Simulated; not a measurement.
# Single-point calculation of W (part 2 of 2)

The same run, continued: W (slab, 4 atoms in the cell); DFT, PBE, all-electron LAPW, scalar-relativistic, no spin polarisation; 9×9×1 k-mesh, Fermi–Dirac smearing of 0.08 eV.

### Output, continued
```
  k-point 11: bands = ["-415.8800", "-415.8800", "-415.7823", "-415.7823", "-415.7823", "-415.7823", "-415.4949", "-415.4949", "-415.4949", "-415.4949", "-415.4892", "-415.4892", "-230.9091", "-230.9091", "-230.9091", "-230.9091", "-230.8984", "-230.8984", "-230.8129", "-230.8129", "-230.8129", "-230.8129", "-230.5719", "-230.5719", "-230.5719", "-230.5719", "-230.5532", "-230.5532", "-230.5237", "-230.5237", "-230.5237", "-230.5237", "-71.6911", "-71.6648", "-71.3837", "-71.3837", "-36.3755", "-36.0549", "-36.0549", "-35.9089", "-35.8698", "-35.8698", "-35.8347", "-35.5322", "-35.5322", "-35.3370", "-35.3370", "-35.3038", "-26.0730", "-26.0669", "-26.0669", "-26.0576", "-26.0576", "-26.0573", "-26.0392", "-26.0392", "-26.0369", "-26.0369", "-25.9372", "-25.9370", "-25.9364", "-25.9362", "-25.7418", "-25.7418", "-25.7176", "-25.7176", "-25.7175", "-25.7125", "-25.7094", "-25.7094", "-25.6937", "-25.6918", "-25.6918", "-25.6883", "-25.6757", "-25.6757", "-1.9796", "-1.7261", "-1.7261", "-0.2986", "-0.2986", "-0.2722", "0.4904", "1.4151", "1.4151", "1.7718", "1.7718", "2.2573", "2.6947", "2.6947", "3.1605", "3.4546", "3.4546", "3.7086", "4.2571", "4.6698", "4.6698", "5.8025", "5.8025", "7.0667", "7.5157", "7.5157", "7.6844", "8.9013", "8.9013", "9.4452"]
--- Löwdin populations: 4 sites ---
  site symbol       q [e]
     0      W     73.8476
     1      W     73.9163
     2      W     73.9163
     3      W     73.8476
  spilling = 0.001595 (of n_electrons = 296.000000)
```

### File dos.tsv
```
# E-E_F[eV]	g_bin_mean(E)[states/eV]	N(E)
# format = dft-dos/2
# fermi_ev = 2.245011
# fermi_mp_grid = 9 9 1
# fermi_mp_shift = 0 0 0
# tetrahedron_fermi_ev = 2.238267
# g_bin_mean(E): the states in a bin one row spacing wide, centred on E, divided by that spacing. States that the method places at a single energy (under output.dos.method: tetrahedron, those of a tetrahedron whose four corners have one energy) are counted whole in the row whose bin holds that energy (on the edge of two bins, in the lower row). The sum of g_bin_mean over a run of rows, times the row spacing, is the number of states from half a spacing under the first of them to half a spacing over the last (a plain sum, not the trapezoid rule).
-14.000000	0.000000e0	1.520000e2
-13.800000	0.000000e0	1.520000e2
-13.600000	0.000000e0	1.520000e2
-13.400000	0.000000e0	1.520000e2
-13.200000	0.000000e0	1.520000e2
-13.000000	0.000000e0	1.520000e2
-12.800000	0.000000e0	1.520000e2
-12.600000	0.000000e0	1.520000e2
-12.400000	0.000000e0	1.520000e2
-12.200000	0.000000e0	1.520000e2
-12.000000	0.000000e0	1.520000e2
-11.800000	0.000000e0	1.520000e2
-11.600000	0.000000e0	1.520000e2
-11.400000	0.000000e0	1.520000e2
-11.200000	0.000000e0	1.520000e2
-11.000000	0.000000e0	1.520000e2
-10.800000	0.000000e0	1.520000e2
-10.600000	0.000000e0	1.520000e2
-10.400000	0.000000e0	1.520000e2
-10.200000	0.000000e0	1.520000e2
-10.000000	0.000000e0	1.520000e2
-9.800000	0.000000e0	1.520000e2
-9.600000	0.000000e0	1.520000e2
-9.400000	0.000000e0	1.520000e2
-9.200000	0.000000e0	1.520000e2
-9.000000	0.000000e0	1.520000e2
-8.800000	0.000000e0	1.520000e2
-8.600000	0.000000e0	1.520000e2
-8.400000	0.000000e0	1.520000e2
-8.200000	0.000000e0	1.520000e2
-8.000000	0.000000e0	1.520000e2
-7.800000	0.000000e0	1.520000e2
-7.600000	0.000000e0	1.520000e2
-7.400000	0.000000e0	1.520000e2
-7.200000	0.000000e0	1.520000e2
-7.000000	0.000000e0	1.520000e2
-6.800000	4.210055e-1	1.520199e2
-6.600000	5.337788e-1	1.521350e2
-6.400000	6.129613e-1	1.522522e2
-6.200000	5.944239e-1	1.523721e2
-6.000000	6.409031e-1	1.524953e2
-5.800000	6.770974e-1	1.526280e2
-5.600000	7.088838e-1	1.527659e2
-5.400000	7.550743e-1	1.529121e2
-5.200000	8.168724e-1	1.530680e2
-5.000000	9.573418e-1	1.532439e2
-4.800000	1.275525e0	1.534572e2
-4.600000	1.455572e0	1.537130e2
-4.400000	5.092737e-1	1.539553e2
-4.200000	1.575021e0	1.540690e2
-4.000000	3.459674e0	1.547069e2
-3.800000	3.235211e0	1.553034e2
-3.600000	5.776223e0	1.561706e2
-3.400000	5.995159e0	1.572927e2
-3.200000	2.472298e0	1.583111e2
-3.000000	1.928932e0	1.586624e2
-2.800000	4.039940e0	1.591763e2
-2.600000	5.531746e0	1.599886e2
-2.400000	5.893960e0	1.614524e2
-2.200000	6.148429e0	1.626835e2
-2.000000	4.313255e0	1.635158e2
-1.800000	9.363842e0	1.649690e2
-1.600000	9.748188e-1	1.660230e2
-1.400000	5.444858e0	1.666901e2
-1.200000	7.473856e0	1.680917e2
-1.000000	4.195219e0	1.691456e2
-0.800000	1.080334e1	1.703509e2
-0.600000	6.459225e0	1.725540e2
-0.400000	5.119702e0	1.734149e2
-0.200000	6.569089e0	1.746455e2
0.000000	6.609314e0	1.761199e2
0.200000	3.871870e0	1.770474e2
0.400000	2.738418e0	1.778214e2
0.600000	8.076477e-1	1.780542e2
0.800000	2.809706e0	1.783401e2
1.000000	6.874720e0	1.792585e2
1.200000	9.239947e0	1.807410e2
1.400000	1.148272e1	1.832868e2
1.600000	8.163887e0	1.851041e2
1.800000	5.766059e0	1.862940e2
2.000000	4.346779e0	1.876132e2
2.200000	6.235144e0	1.882844e2
2.400000	5.091375e0	1.895788e2
2.600000	5.834444e0	1.906884e2
2.800000	6.062096e0	1.918355e2
3.000000	6.892170e0	1.933819e2
3.200000	4.644184e0	1.941519e2
3.400000	6.407600e0	1.956268e2
3.600000	6.332182e0	1.969905e2
3.800000	2.920181e0	1.977678e2
4.000000	4.438803e-1	1.980047e2
4.200000	2.975275e0	1.981833e2
4.400000	4.761590e0	1.991142e2
4.600000	7.650502e0	2.003102e2
4.800000	3.355243e0	2.015291e2
5.000000	1.940231e0	2.020619e2
5.200000	2.294930e0	2.023713e2
5.400000	4.349729e0	2.030476e2
5.600000	3.478335e0	2.036402e2
5.800000	5.133447e0	2.047363e2
6.000000	3.940439e0	2.056690e2
6.200000	2.648645e0	2.063450e2
6.400000	4.141659e0	2.071416e2
6.600000	6.812934e0	2.081459e2
6.800000	4.077822e0	2.091834e2
7.000000	4.807199e0	2.100987e2
7.200000	3.547214e0	2.109924e2
7.400000	8.953591e-1	2.113429e2
7.600000	7.357987e-1	2.115023e2
7.800000	5.284966e-1	2.116286e2
8.000000	4.195822e-1	2.117182e2
```

### File populations.tsv
```
# site	symbol	l	j	q
# orbitals = lowdin
# n_electrons = 296.000000
# spilling = 0.001595
# projection_atom_W: 1s2 2s2 2p6 3s2 3p6 3d10 4s2 4p6 4d10 4f14 5s2 5p6 5d4 6s2
0	W	0_1S	-	2.000000
0	W	0_2S	-	1.999992
0	W	0_3S	-	1.999898
0	W	0_4S	-	1.998954
0	W	0_5S	-	1.983299
0	W	0_6S	-	1.017462
0	W	1_2P	-	6.000000
0	W	1_3P	-	5.999999
0	W	1_4P	-	5.999905
0	W	1_5P	-	5.984836
0	W	2_3D	-	10.000000
0	W	2_4D	-	9.999978
0	W	2_5D	-	4.863652
0	W	3_4F	-	13.999672
1	W	0_1S	-	2.000000
1	W	0_2S	-	1.999986
1	W	0_3S	-	1.999825
1	W	0_4S	-	1.998213
1	W	0_5S	-	1.971655
1	W	0_6S	-	1.012283
1	W	1_2P	-	6.000000
1	W	1_3P	-	5.999999
1	W	1_4P	-	5.999924
1	W	1_5P	-	5.988901
1	W	2_3D	-	10.000000
1	W	2_4D	-	9.999966
1	W	2_5D	-	4.945968
1	W	3_4F	-	13.999628
2	W	0_1S	-	2.000000
2	W	0_2S	-	1.999986
2	W	0_3S	-	1.999825
2	W	0_4S	-	1.998213
2	W	0_5S	-	1.971655
2	W	0_6S	-	1.012283
2	W	1_2P	-	6.000000
2	W	1_3P	-	5.999999
2	W	1_4P	-	5.999924
2	W	1_5P	-	5.988901
2	W	2_3D	-	10.000000
2	W	2_4D	-	9.999966
2	W	2_5D	-	4.945968
2	W	3_4F	-	13.999628
3	W	0_1S	-	2.000000
3	W	0_2S	-	1.999992
3	W	0_3S	-	1.999898
3	W	0_4S	-	1.998954
3	W	0_5S	-	1.983299
3	W	0_6S	-	1.017462
3	W	1_2P	-	6.000000
3	W	1_3P	-	5.999999
3	W	1_4P	-	5.999905
3	W	1_5P	-	5.984836
3	W	2_3D	-	10.000000
3	W	2_4D	-	9.999978
3	W	2_5D	-	4.863652
3	W	3_4F	-	13.999672
```

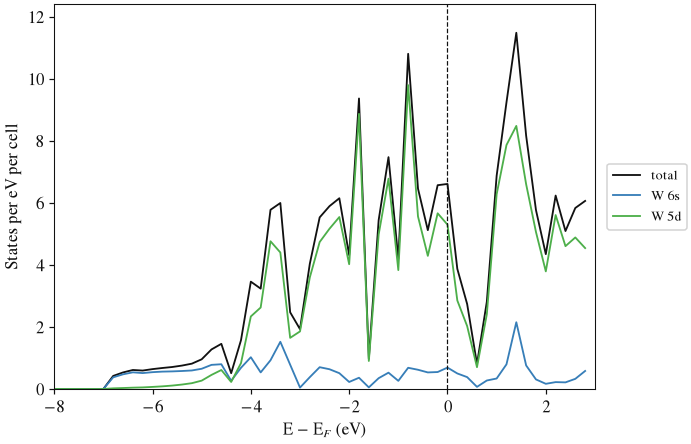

Density of states (projected on atomic shells), with energies from the Fermi level. There are states at the Fermi level: a metal at this level of theory.

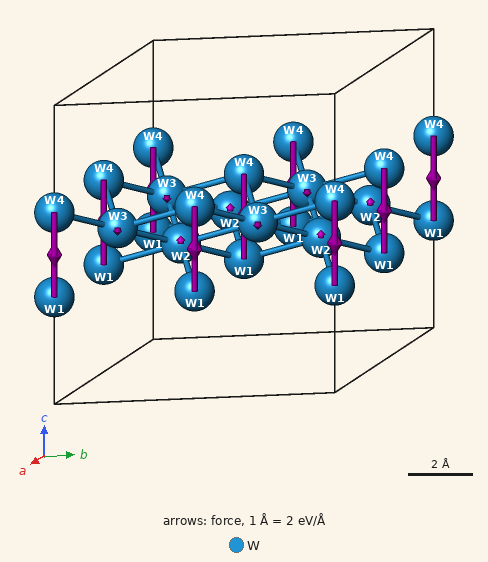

Forces on the atoms as pink arrows (ball-and-stick view of the 2 × 2 repeat of the cell, with the vacuum cut short, seen slightly off an axis; atoms are numbered from 1 in the order of the input). The largest act on W1, W4 (3.61 eV/Å). The geometry is not a stationary point of this energy.

The run was set up as follows.

### Input file
```yaml
crystal:
  lattice:
    - [4.5020337158, 0.0, 0.0]
    - [-2.2510168579, 3.8988755666, 0.0]
    - [0.0, 0.0, 18.7569]
  atoms:
    - { symbol: W, position: [0.0, 0.0, 0.4265091419] }
    - { symbol: W, position: [0.333333334, 0.666666666, 0.4755030471] }
    - { symbol: W, position: [0.666666667, 0.333333333, 0.5244969526] }
    - { symbol: W, position: [0.0, 0.0, 0.5734908581] }
kpoints:
  mp_grid: { grid: [9, 9, 1] }
scf:
  occupations: { method: fermi_dirac, width: 0.08 }
hamiltonian:
  xc: pbe
  pseudopotentials: { kind: all_electron, lapw: { basis_error: 0.001 } }
output:
  forces: true
  stress: true
  eigenvalues: true
  populations: true
  dos: { projected: true, de: 0.2, e_range: [-14, 8] }
efield:
  axis: 3
  amplitude: 0
  dipole_correction: true
```

Command:
```bash
dft run input.yaml --threads 1 --pin off --max-ram 3584MiB --backend cpu --events-out ev --progress --plain --runs-dir out
```

### Key numbers

- outcome: converged
- electrons in bands (core shells apart): 176
- free energy: −1756800.1742 eV
- Fermi energy: 2.245 eV
- electronic character: metal
- largest force (length of the vector): 3.608 eV/Å
- hardware: 1 thread of Intel Xeon (Sapphire Rapids), 64 GiB of memory available, shared host
- wall time: 2.9 min
- peak memory: 0.84 GiB

### Notes

Spin–orbit coupling is left out, which matters for W.
